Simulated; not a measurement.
System: rocksalt RbH, space group Fm-3m, 2 atoms in the primitive cell, relaxed with r2SCAN; cubic a = 6.004 Å. Starting point: PBE, built-in PAW set, no spin polarisation, no spin-orbit coupling, 4×4×4 k mesh, 420 eV cutoff, fixed occupations. Many-body step: G0W0 with empty bands 400, screening cutoff 220 eV and frequency treatment contour deformation.

In PBE the smallest gap over these k points is 2.91 eV, with direct gaps of 2.91 eV at L, 5.38 eV at W and 8.66 eV at Γ.

What does G0W0 give?

Over the k points that were corrected, the smallest gap goes from 2.91 eV in PBE (direct at L) to 5.06 eV in G0W0 (direct at L), a change of +2.15 eV (+74 %). Counted from the valence top, the lowest empty level moves by +2.15 eV at L, +2.21 eV at W and +2.14 eV at Γ; over the 6 points that were corrected the shifts run from +2.14 to +2.22 eV: a spread of 0.08 eV on a mean of 2.19 eV, so one scissor shift describes this level well. Only two empty levels a point were corrected, so a higher one could drop under them. Down to 1.9 eV under the top, the filled levels keep their depth under the top to within 0.05 eV.

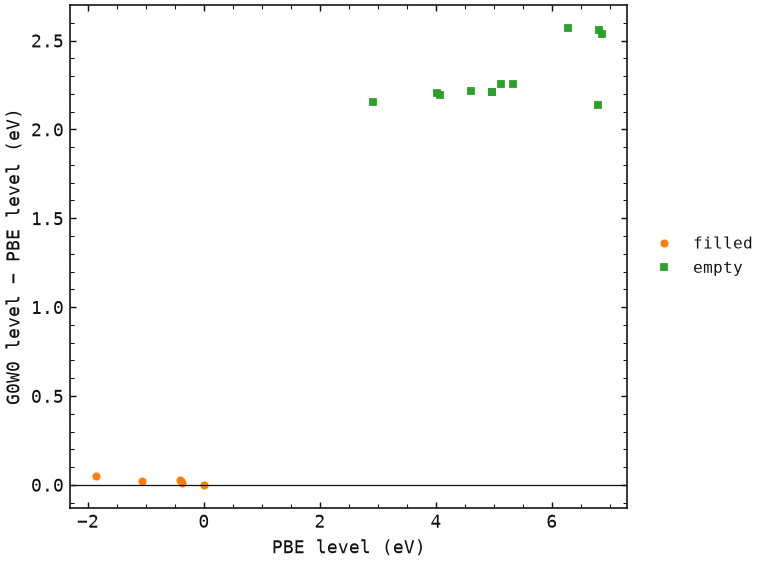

Change of each level from PBE to G0W0 against its PBE energy, both sets counted from their own valence top. Levels over 8 eV under the top or 5 eV above the conduction bottom aren't drawn.

```
k point  PBE direct gap (eV)  G0W0 direct gap (eV)
      L                 2.91                  5.06
      W                 5.38                  7.57
      Γ                 8.66                 10.75
```

The k mesh is coarse (spacing up to 0.45 Å⁻¹), so the values aren't converged. Bands, cutoffs and mesh are finite, so these values aren't at the basis limit.

The run behind this (2 atoms in its input) needed 94 s of wall time on 2 threads of Arm Neoverse V1, with a peak memory of 0.65 GiB. Launch command: `dft run input.yaml --threads 2 --pin off --max-ram 2211MiB --backend cpu --events-out ev --progress --plain --runs-dir out`. The host was shared with other jobs. The program was a development build.
